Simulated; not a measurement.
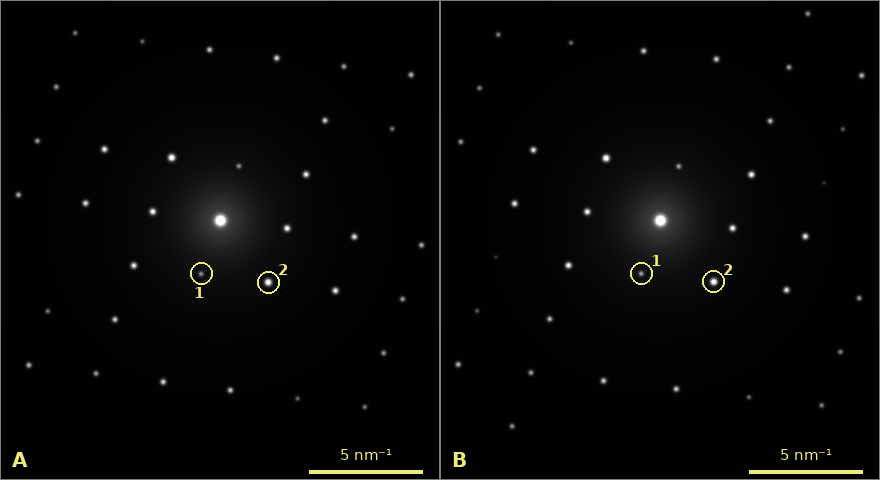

Kinematic electron diffraction patterns (300 kV, B = 0.5 Å², same scale) along [011] of the run's own cell, for the start and the end of one relaxation of YbSi with the program, DFT PBEsol, scalar-relativistic, plane waves, PAW. k mesh 10×10×8. The start is a generated model structure, and the relaxation ends in the nearest stationary point of its symmetry, not necessarily the ground state. Spot 1 is -1 0 0 and spot 2 is 0 -1 1 in both.

Start structure:

```
Yb Si
1.0
     2.09540   -5.53716    0.00000
     2.09540    5.53716    0.00000
     0.00000    0.00000    4.12944
Yb Si
2 2
Direct
  0.85475 0.14525 0.25000
  0.14525 0.85475 0.75000
  0.56400 0.43600 0.25000
  0.43600 0.56400 0.75000
```

### Which pattern belongs to the start structure, and which to the relaxed one?

A is the start: its cell gives d(1) = 3.920 Å, d(2) = 2.843 Å and an angle of 57.1°. B is the relaxed structure, with d(1) = 3.945 Å (+0.6 %), d(2) = 2.733 Å (-3.9 %) and 60.4°.

### Summarise the relaxation behind the change.

The volume changed by -12.2 % to 21.03 Å³ an atom; with the mean shift removed, the atoms moved by up to 0.09 Å relative to the cell; the space group stayed Cmcm (No. 63); the free energy fell by 110 meV an atom. Relaxed cell: a = 5.625 Å, b = 5.625 Å, c = 3.791 Å, α = 90.00°, β = 90.00°, γ = 135.47°.

The PBEsol cell relaxation behind this (4 atoms in its input) took 75 s on 4 threads of Arm Neoverse V2, with a peak memory of 0.7 GiB. Command: `dft run input.yaml --threads 4 --pin off --max-ram 8192MiB --backend cpu --events-out ev --progress --plain --runs-dir out`. The host was shared, and the program was a development build.
